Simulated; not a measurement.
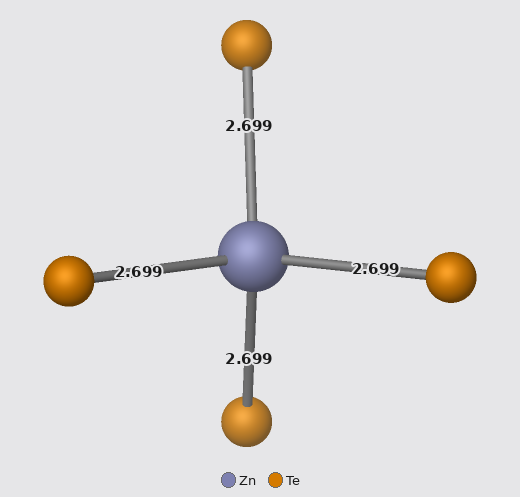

The surroundings of site Zn1 (at 0.000, 0.000, 0.000) in ZnCdTe₂ (P-4m2), with bond lengths in Å.

Source of the atomic positions: coordinates from a relaxation with DFT, PBE, plane waves, PAW; the starting structure was generated, so it need not be a known form of this composition.

```
CELL_PARAMETERS angstrom
4.51288 0.00000 0.00000
0.00000 4.51288 0.00000
0.00000 0.00000 6.43268
ATOMIC_POSITIONS crystal
Zn 0.00000 0.00000 0.00000
Te 0.00000 0.50000 0.23024
Cd 0.50000 0.50000 0.50000
Te 0.50000 0.00000 0.76976
```

Bond valence s = exp((R0 − d)/b), R0 fitted to published crystal structures with b = 0.37 Å; R0 in Å: Zn2+–Te 2.430.

Question: Calculate the bond-valence sum of Zn1 from the bonds drawn.

Answer: 4 × 0.483 = 1.93 v.u., against a formal valence of 2: a close match.

Further R0 (Å): Cd2+–Te 2.556.

Question: And over the whole structure?

Answer:
| site | x, y, z | formal valence | bond-valence sum | difference |
| --- | --- | --- | --- | --- |
| Zn1 | 0.000, 0.000, 0.000 | +2 | 1.93 | -0.07 |
| Te1 | 0.000, 0.500, 0.230 | −2 | 1.88 | -0.12 |
| Cd1 | 0.500, 0.500, 0.500 | +2 | 1.82 | -0.18 |

These sums include all anions within 5 Å. The global instability index (root mean square of the differences over all atoms) is 0.13 v.u.: moderate strain, common in real structures. Cells relaxed with PBE tend to have slightly long bonds, which lowers the sums.

Time and hardware: the PBE relaxation behind this (4 atoms in its input) took 30 s (wall time) on 2 threads of Arm Neoverse V2. Launch command: `dft run input.yaml --threads 2 --pin off --max-ram 2211MiB --backend cpu --events-out ev --progress --plain --runs-dir out`. The host was shared, so the time is rough. The program was a development build.
